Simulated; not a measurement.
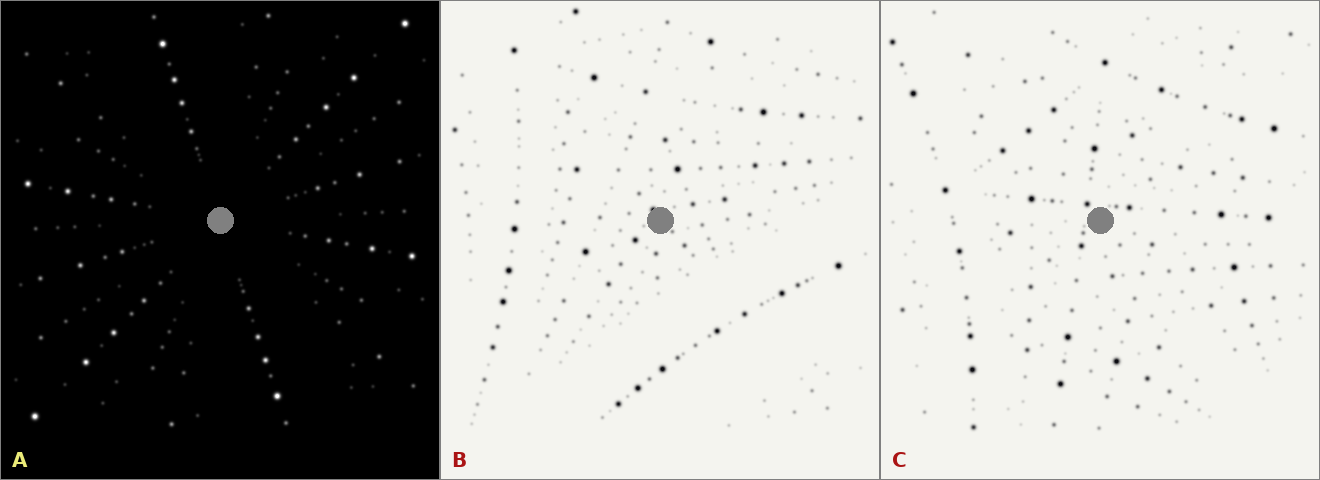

Simulated back-reflection Laue patterns (white X-rays, 0.45 to 2.2 Å, flat plate covering ±45° about the beam, kinematic intensities, seen from the source). Crystal: Ti2O, space group Ibam (No. 72), a = 3.02 Å, b = 10.05 Å, c = 5.51 Å. Structure: the geometry relaxed with DFT PBE, scalar-relativistic, plane waves, PAW; the starting structure was generated, so it need not be a known form of this composition.

> The directions [010], [101], [111] point towards the source, in some order. Which is which?

A: [010], symmetry 2mm (a twofold axis with two mirror lines). B: [111], symmetry 1 (no symmetry). C: [101], symmetry m (one mirror line). The Laue class is mmm.

Timing: the PBE cell relaxation behind this (6 atoms in its input) took 5 min (wall time) on one thread (processor not recorded). The program was a development build.
